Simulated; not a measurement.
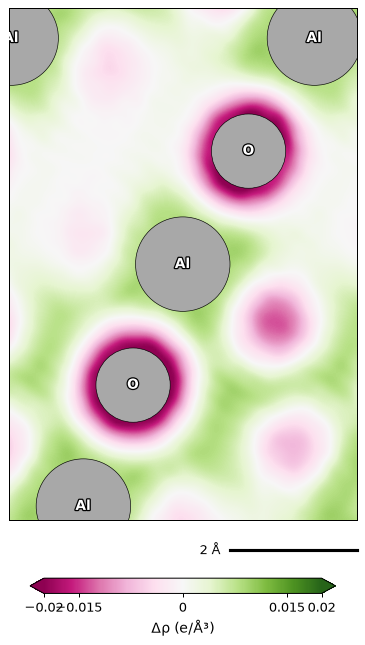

Al2O3. Difference of the valence pseudo-densities of two functionals at the same geometry, on the (101) plane of the calculation cell: PBE less r2SCAN.

Space group C2/c; a structure generated by program, which may or may not match a known phase.

Both computed with an electronic-structure code (plane waves, PAW), on the same k-point mesh. Grey discs cover the atomic cores.

Q: What does the difference map show?

A: Against r2SCAN, PBE gives more density around Al (+0.005 e/Å³ on average at 1.0 Å from the nucleus) and less density around O (−0.014 e/Å³ on average at 0.7 Å from the nucleus).

Timing: of two timed runs behind this (inputs of 10 atoms), the shorter took 38 s of wall time and the longer 53 s, on 4 threads of Arm Neoverse V2. The hosts were shared with other jobs. The program was a development build.
